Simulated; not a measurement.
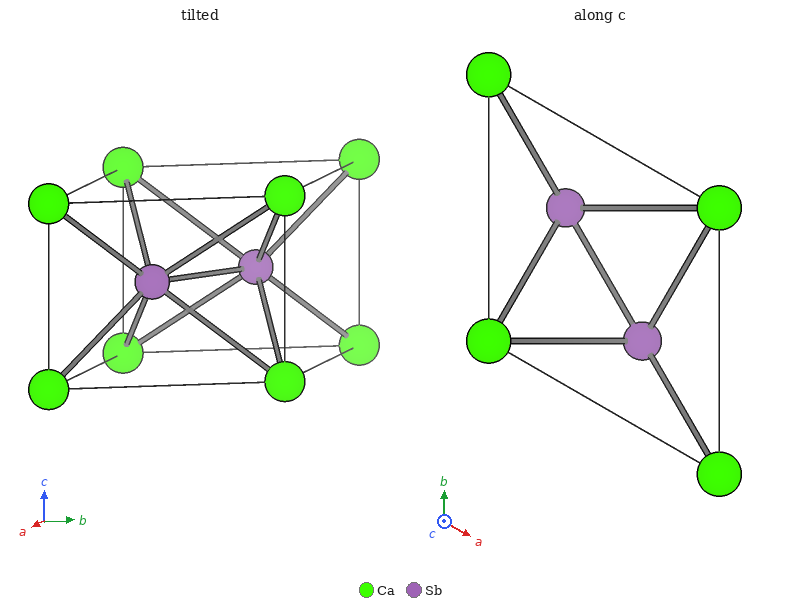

The figure gives a ball-and-stick picture of the atoms, viewed slightly off an axis and along the c axis. One conventional unit cell is outlined, and atoms on its boundary appear in each equivalent place. Cell: a = 5.15 Å, b = 5.15 Å, c = 4.02 Å, α = 90.00°, β = 90.00°, γ = 120.00°.

The initial geometry was a random cell made by a generator, so it need not be a real form of the compound. Earlier steps of the study may have refined or changed the cell and positions. The program was used for an electronic-structure calculation on it.

Question: Describe the arrangement of the atoms.

Answer: Chemical formula CaSb$_{2}$. It takes space group P6/mmm (No. 191) on a primitive hexagonal lattice. This arrangement goes by the name AlB₂ type. The cell has 3 atoms, namely 1 Ca, 2 Sb. Each Ca has twelve Sb at about 3.6 Å. About every Sb there are six Ca and three Sb (about 3.6 Å to Ca, 3.0 Å to Sb). With all bonds counted the structure is a three-dimensional framework. Leaving out the bonds to Ca, what remains is Sb layers parallel to (001).

Setup: DFT PBE, scalar-relativistic, plane waves, PAW; wavefunction cutoff 420 eV, a 12×12×12 mesh of k-points, Gaussian smearing of 0.1 eV, no spin polarisation.

Question: Is the electronic structure metallic or gapped?

Answer: A metal: bands cross the Fermi level.

Question: Give the Bader charge of each element.

Answer: Ca +1.34 e; Sb -0.67 e.

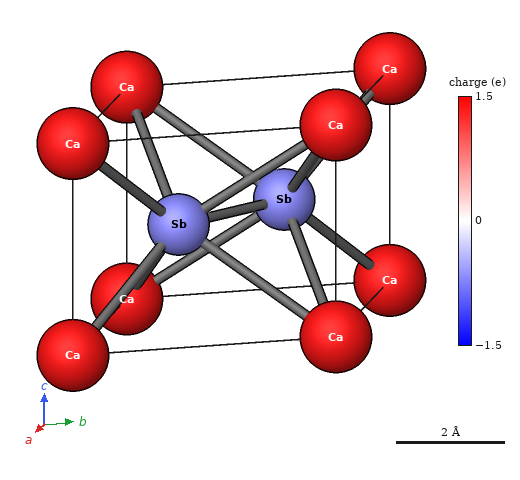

The atoms coloured by those charges. The run's cell of 3 atoms is drawn.

Question: Is the structure relaxed at this level of theory?

Answer: Yes. All forces vanish to within 0.01 eV/Å. The pressure is 0.0 GPa, close to zero.

Run time: the PBE single point behind this (3 atoms in its input) needed 57 s on one thread of Arm Neoverse V1, with a peak memory of 0.59 GiB. Launch command: `dft run input.yaml --threads 1 --pin off --max-ram 2048MiB --backend cpu --events-out ev --progress --plain --runs-dir out`. The host was shared with other jobs. The program was a development build.
